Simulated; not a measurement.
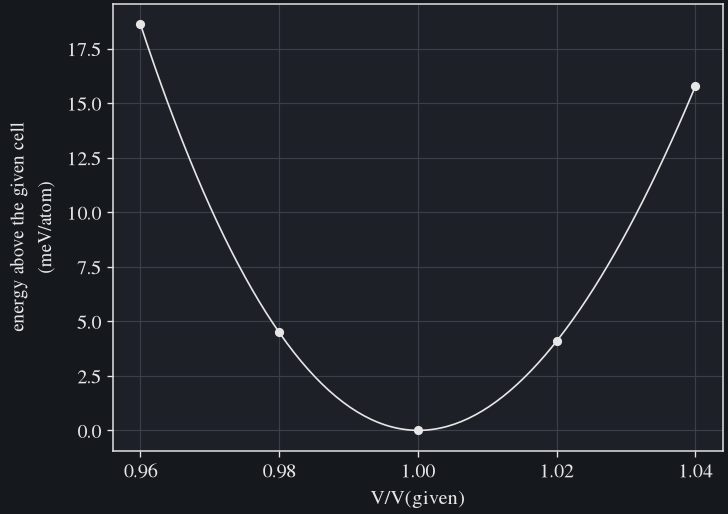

The plot gives the computed energy above the given cell against V/V(given) for LuPt₃, space group Pm-3m (No. 221) (cell built by us, not taken from a database).

Starting cell:
```
CELL_PARAMETERS angstrom
4.04433 0.00000 0.00000
0.00000 4.04433 0.00000
0.00000 0.00000 4.04433
ATOMIC_POSITIONS crystal
Lu 0.00000 0.00000 0.00000
Pt 0.00000 0.50000 0.50000
Pt 0.50000 0.50000 0.00000
Pt 0.50000 0.00000 0.50000
```

Method: plane-wave density functional theory, PAW datasets, Gaussian smearing 0.05 eV: equation of state, the given zero-pressure cell scaled in volume with shape and atoms relaxed (as far as symmetry leaves them free). Level: r2SCAN with D3(BJ)-ATM, no spin polarisation. The state reached is without moments.

exact exchange fraction 0; fraction rule fixed; exchange screening 0 1/Å; wave cutoff 500 eV; k mesh 8×8×8.

V(given) is 16.54 Å³/atom.

From this curve and the settings, what does the calculation give for the pressure at the same points?

The pressure falls from 9.33 GPa at V/V(given) 0.96 to −7.36 GPa at 1.04, and changes sign near 1.00.

| V/V(given) | pressure (GPa) |
| --- | --- |
| 0.96 | 9.33 |
| 0.98 | 4.39 |
| 1.00 | 0.00 |
| 1.02 | −3.90 |
| 1.04 | −7.36 |

Caveats: no spin-orbit coupling, which matters for these elements.

Run times: 5 of the runs behind this (inputs of 4 atoms) needed 2 to 2.1 s of wall time each (median 2 s), on 4 threads of Intel Xeon 6975P-C (Granite Rapids). Launch command: `dft run input.yaml --threads 4 --pin off --max-ram 6144MiB --backend cpu --events-out ev --progress --plain --runs-dir out`. The hosts were shared, and the program was a development build.
